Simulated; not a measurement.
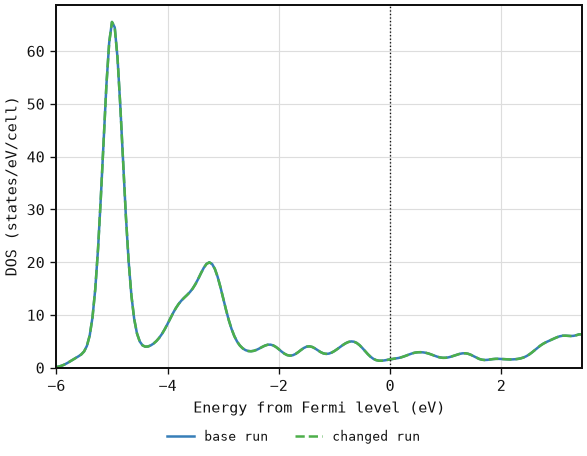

Densities of states of two runs on LuCuGe, space group P6_3/mmc, 6 atoms in the cell, each from its own Fermi level, built from the levels of each run's k mesh with Gaussians 0.4 eV wide, which blur the band edges.

Base run: DFT with PBE, PAW plane waves, no spin polarisation, 5×5×3 k mesh, 420 eV cutoff.

The second run changes scf.algorithm from the default to density_mixing and basis.ecutrho_ratio from the default to 8.

**What do the changes do to the electronic structure?**

Almost nothing at this scale: the two curves lie nearly on top of each other. Both runs have no gap on their mesh. The free energy is unchanged within 0.1 meV an atom.

On the base run: The structure was built from a prototype or by substitution, so it need not be a known phase. Spin-orbit coupling is left out, which matters for Lu.

Run times: of two timed runs behind this (inputs of 6 atoms), the shorter took 6.8 s of wall time and the longer 7.4 s, on one thread of Intel Xeon Platinum 8375C (Ice Lake). The hosts were shared with other jobs. The program was a development build.
